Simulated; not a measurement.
# InGa₃As₄: what the fields show

```
Ga In As
1.0
   -13.54674    0.00000   -0.00641
     0.00000    4.08293    0.00000
     1.22823    0.00000   -6.97761
Ga In As
6 2 8
Direct
  0.50242 0.50000 0.00538
  0.00242 0.00000 0.00538
  0.99763 0.50000 0.49461
  0.49763 0.00000 0.49461
  0.74953 0.00000 0.25020
  0.24953 0.50000 0.25020
  0.75077 0.50000 0.75071
  0.25077 0.00000 0.75071
  0.94780 0.50000 0.81601
  0.44780 0.00000 0.81601
  0.93451 0.00000 0.31126
  0.43451 0.50000 0.31126
  0.68637 0.50000 0.07692
  0.18637 0.00000 0.07692
  0.68096 0.00000 0.54489
  0.18096 0.50000 0.54489
```

Space group Cm; started from the ordered alloy on zincblende lattice prototype, which need not be the ambient phase; computed pressure about 3 GPa in this cell.

All numbers below come from an electronic-structure code, DFT, PBE, plane waves, PAW.

Core electrons are frozen (PAW), and the valence fields are smoothed inside the atomic spheres.

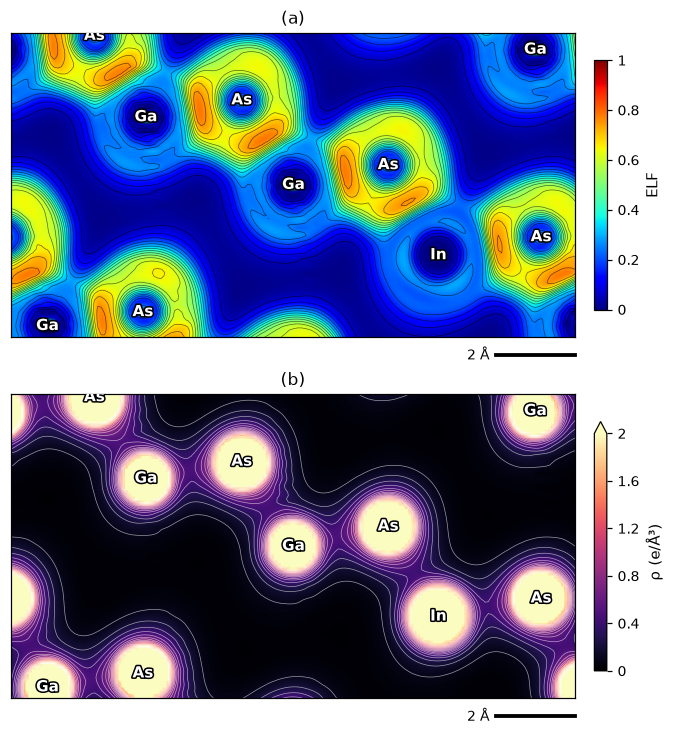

Figure 1. (a) ELF; (b) valence charge density (pseudo) on the (010) plane of the conventional cell.

Question: What does the map show?

Answer: The section cuts through Ga, In and As sites.
Ga–As (2.43 Å): the density is about 0.51 e/Å³ at the midpoint; the ELF peaks at about 0.75 between the atoms; a covalent bond.
In–As (2.61 Å): ρ is about 0.43 e/Å³ halfway; the ELF peaks at about 0.75 between the atoms; localised, covalent bonding.
Ga–As (2.50 Å): ρ at the midpoint is about 0.46 e/Å³; the ELF peaks at about 0.80 between the atoms, as expected for a covalent bond.
Between the atoms the lowest density in this plane is 0.01 e/Å³.
The features right at Ga lie inside the PAW spheres, where the map follows smoothed inner orbitals and isn't to be read closely.

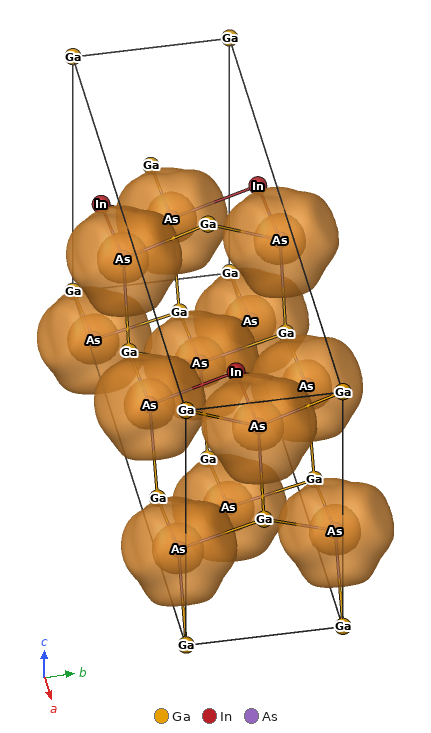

Figure 2. Isosurface of the electron localisation function at 0.55 (orange), seen at an oblique angle. Only the valence region is drawn (cores and ρ < 0.01 e/Å³ removed). Sticks mark near contacts.

Question: Describe the localisation domains.

Answer: The surface consists of eight regions on As in which the atom's valence shell and bonds are merged, counted in one cell of 16 atoms. Regions shared between cells count once.


 In–As (2.59 Å): the ELF peaks at about 0.75 between the atoms (a shared electron pair).

Timing: the PBE band structure behind this (8 atoms in its input) took 28 s of wall time on 4 threads of Arm Neoverse V2, with a peak memory of 1.2 GiB. The command was `dft run input.yaml --threads 4 --pin off --max-ram 6451MiB --backend cpu --events-out ev --progress --plain --runs-dir out`. The host was shared with other jobs. The program was a development build.
